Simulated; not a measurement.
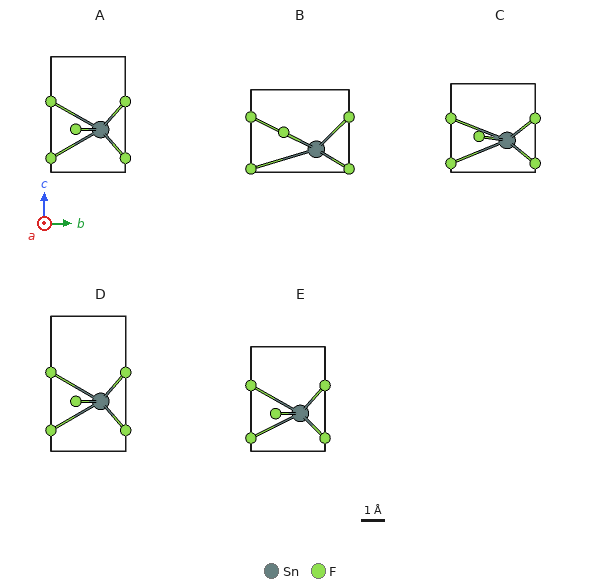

5 geometries from one relaxation of a crystal of SnF₃ (a generated structure, set up in P3m1) (coarse preliminary run), in shuffled order. The picture is a ball-and-stick view of the cell of the calculation, seen along the a axis.

Level of theory: DFT PBE, scalar-relativistic, plane waves, PAW. Set-up: plane-wave cutoff 420 eV; k-point mesh 6 × 6 × 6; occupations gaussian; smearing width 0.1 eV; no spin polarisation; cell and atoms relaxed; force threshold 0.04 eV/Å; at most 70 steps.

Question: Order the frames from highest to lowest energy.

Answer: B, C, E, A, D. They are steps 0, 3, 7, 14, 26, at +1514 meV per atom, +462 meV per atom, +260 meV per atom, +57.0 meV per atom relative to the last. The atom that moves furthest relative to the cell is an F atom (0.69 Å along −c). Largest moves by element: F 0.69 Å, Sn 0.53 Å. The volume changes by −4.9 %, with a = b 4.942 → 3.766 Å (−23.8 %), c 3.604 → 5.904 Å (+63.8 %). Near-neighbour distances that change, for instance: F–F 1.338 → 3.376 Å, F–Sn 2.948 → 2.174 Å, F–Sn 3.183 → 2.515 Å, F–Sn 2.979 → 2.515 Å. The space group (tolerance 0.01 Å) goes from P3m1 (No. 156) to P-6m2 (No. 187). The energy falls by 1514 meV per atom in 21 accepted moves (26 points after the start). Largest force component: 10 eV/Å at the start, 0.0039 eV/Å at the end. The pressure goes from 3.99 to 0.10 GPa. The SCF was repeated 5 times at an unchanged geometry on a basis and grid sized afresh for the cell, which shifted the energy by 105 meV per atom at most.

Limits of the set-up: an odd number of electrons was run without spin polarisation, which fails if the electron would localise.

The PBE cell relaxation behind this (4 atoms in its input) needed 2.8 min of wall time on one thread of AMD EPYC 7R43 (Zen 3), with a peak memory of 0.44 GiB. Command: `dft run input.yaml --threads 1 --pin off --max-ram 2560MiB --backend cpu --events-out ev --progress --plain --runs-dir out`. The host was shared with other jobs. The program was a development build.
